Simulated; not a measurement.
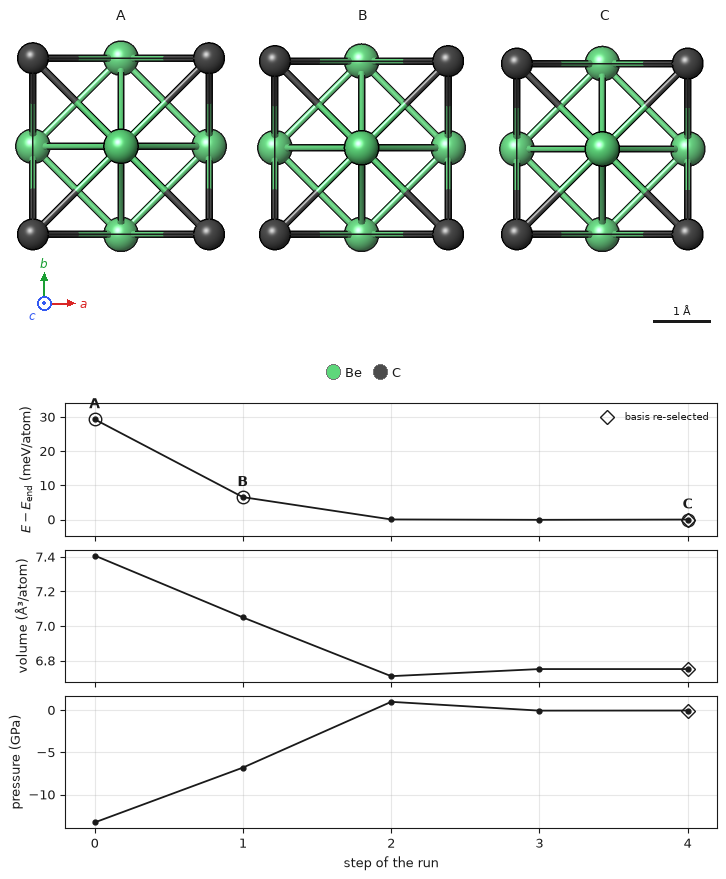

Frames of a relaxation of crystalline Be₃C (built on the Cu3Au (L1_2)_221 type) (coarse preliminary run), marked on the history of the run. A ball-and-stick model of the cell of the calculation, seen along the c axis.

Case: Cu3Au (L1_2) type (Pm-3m, No. 221).

Level of theory: DFT r2SCAN, scalar-relativistic, plane waves, PAW.

Input
```yaml
crystal:
  lattice:
    - [3.0944533158, 0.0, 0.0]
    - [0.0, 3.0944533158, 0.0]
    - [0.0, 0.0, 3.0944533158]
  atoms:
    - { symbol: Be, position: [0.0, 0.5, 0.5] }
    - { symbol: Be, position: [0.5, 0.0, 0.5] }
    - { symbol: Be, position: [0.5, 0.5, 0.0] }
    - { symbol: C, position: [0.0, 0.0, 0.0] }
basis:
  ecutwfc: 500
kpoints:
  mp_grid: { grid: [6, 6, 6] }
hamiltonian:
  xc: r2scan
scf:
  occupations: { method: gaussian, width: 0.1 }
  lower_state_search: "off"
output:
  forces: true
  stress: true
  eigenvalues: true
relax:
  adjacent_minimum: "off"
  f_tol: 0.04
  max_steps: 70
  cell: { stress_tol: 0.4 }
```

Launched with:
```bash
dft run input.yaml --threads 1 --pin off --max-ram 2560MiB --backend cpu --events-out ev --progress --plain --runs-dir out
```

What happens along the run?

After 3 accepted moves (4 points after the start) the energy has fallen by 29.3 meV per atom. All forces vanish by symmetry, so only the cell relaxes. The pressure goes from −13.29 to −0.05 GPa. At 1 point the geometry stayed and the basis and grid were re-selected for the new cell (energy shift of 0.1 meV per atom at most each time). No atom moves by more than 0.005 Å relative to the cell. The volume changes by −8.9 %, with a = b = c 3.094 → 3.000 Å (−3.0 %). Some distances before and after: Be1–C4 2.188 → 2.121 Å, Be1–Be2 2.188 → 2.121 Å. The space group stays Pm-3m (No. 221). Cost: 7.5 s on 1 thread of Arm Neoverse V1, on a shared host, peak memory 0.33 GiB. Energy changes below include the shifts from bases selected anew. From step 0 to 1: volume −4.8 %, energy −22.8 meV per atom. From step 1 to 4: volume −4.2 %, energy −6.6 meV per atom.

```csv
step,"E − E(0), meV/atom","pressure, GPa","volume, Å³/atom",note
0,0.00,-13.29,7.408,
1,-22.77,-6.80,7.050,
2,-29.28,0.98,6.710,
3,-29.40,-0.06,6.751,
4,-29.32,-0.05,6.751,"same geometry, new basis"
```
